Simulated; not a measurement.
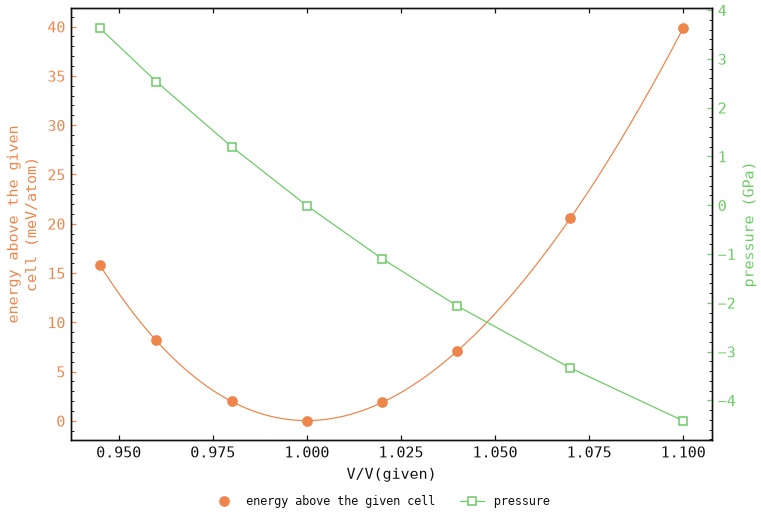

Calculation: plane-wave density functional theory, PAW datasets, Gaussian smearing 0.05 eV: equation of state, the given cell scaled in volume with shape and atoms relaxed at each volume (as far as symmetry leaves them free); third-order Birch-Murnaghan fit. Level: PBE, no spin polarisation.

PAW set soft_2; wave cutoff 420 eV; k mesh 8×8×8; symmetry use detected.

Structure:
```xyz
4
Lattice="4.7253 0.0000 0.0000 0.0000 4.7253 0.0000 0.0000 0.0000 4.7253" Properties=species:S:1:pos:R:3 pbc="T T T"
Y     0.0000    0.0000    0.0000
Sn    0.0000    2.3627    2.3627
Sn    2.3627    2.3627    0.0000
Sn    2.3627    0.0000    2.3627
```

Figure. Energy above the given cell and pressure against V/V(given) for YSn₃, space group Pm-3m (No. 221) (cell built by us, not taken from a database).

V(given) is 26.38 Å³/atom.

A third-order Birch–Murnaghan fit gives V0 = 26.38 Å³/atom, B0 = 57.4 GPa and B′ = 4.4. The energy above the given cell is 15.80 meV/atom at V/V(given) 0.945 and 39.84 meV/atom at 1.100; the lowest computed point is at V/V(given) 1.000 (0.00 meV/atom), and no other minimum shows. The pressure falls from 3.630 GPa at V/V(given) 0.945 to −4.420 GPa at 1.100, and changes sign near 1.000. The solid is metallic at every point.

Run times: 8 of the runs behind this (PBE single point; inputs of 4 atoms) took 3.2 to 27 s of wall time each (median 3.6 s), on 2 threads of Arm Neoverse V1. Launch command: `dft run input.yaml --threads 2 --pin off --max-ram 2662MiB --backend cpu --events-out ev --progress --plain --runs-dir out`. The hosts were shared with other jobs. The program was a development build.
